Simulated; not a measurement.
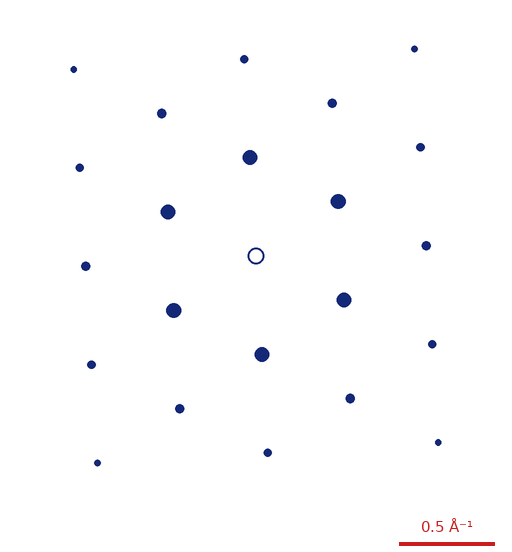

The pattern is a kinematic simulation for 80 kV electrons (no multiple scattering; isotropic B = 1 Å²).

Candidate phases (model or computed cells):
A. Co, space group Fm-3m (No. 225), a = 3.542 Å
B. C, space group Fd-3m (No. 227), a = 3.572 Å
C. Si, space group Fd-3m (No. 227), a = 5.441 Å
D. Ir, space group Fm-3m (No. 225), a = 3.87 Å

> Which candidate gives this pattern, and along which zone?

Candidate C (Si), along [111] or an equivalent direction. The spots form a hexagonal net with both shortest vectors at d = 1.92 Å, 60.0° apart. They index as -2 2 0 and -2 0 2; no zone of the other candidates with indices up to 3 has this net.

Timing: 4 timed runs behind this needed 7.6 to 41 s of wall time each, on 2 to 4 threads (processor not recorded). The program was a development build.
